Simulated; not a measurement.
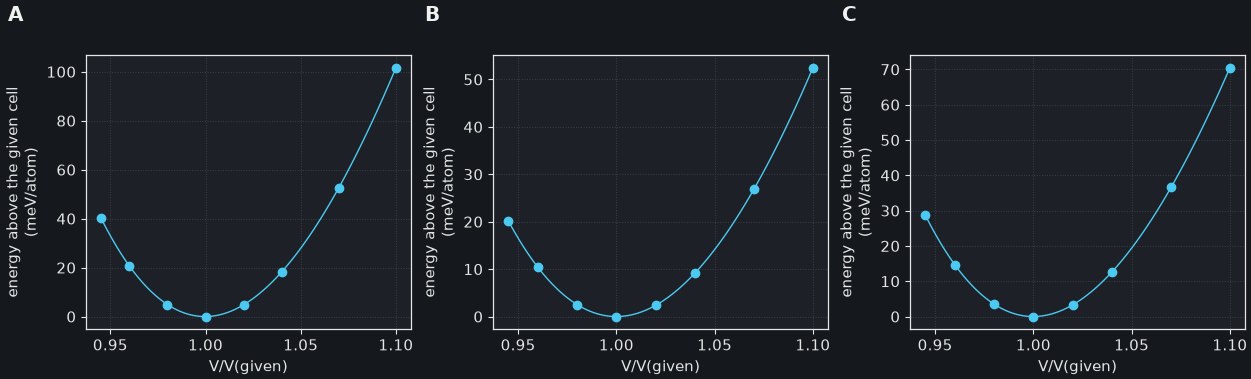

Each panel shows the energy above the given cell against V/V(given) for one of these solids: ThB₆, Pm-3m (No. 221), 9.9 Å³/atom; ThGe₂Rh₂, I4/mmm (No. 139), 18.4 Å³/atom; ThIr₂, Fd-3m (No. 227), 19.1 Å³/atom.

Calculation: plane-wave density functional theory, PAW datasets, Gaussian smearing 0.05 eV: equation of state, the given cell scaled in volume with shape and atoms relaxed at each volume (as far as symmetry leaves them free); third-order Birch-Murnaghan fit. Level: PBE, no spin polarisation.

### Which panel belongs to which solid?

A is ThIr₂ (energy above the given cell from 0 meV/atom to 102 meV/atom, V0 19.07 Å³/atom, B0 203 GPa); B is ThB₆ (energy above the given cell from 0.00 meV/atom to 52.46 meV/atom, V0 9.912 Å³/atom, B0 197 GPa); C is ThGe₂Rh₂ (energy above the given cell from 0.00 meV/atom to 70.45 meV/atom, V0 18.38 Å³/atom, B0 148 GPa).

Time and hardware: 24 of the runs behind this (inputs of 5 to 7 atoms) needed 2.8 to 47 s of wall time each (median 4 s), on 4 threads of Arm Neoverse V1. The hosts were shared with other jobs. The program was a development build.
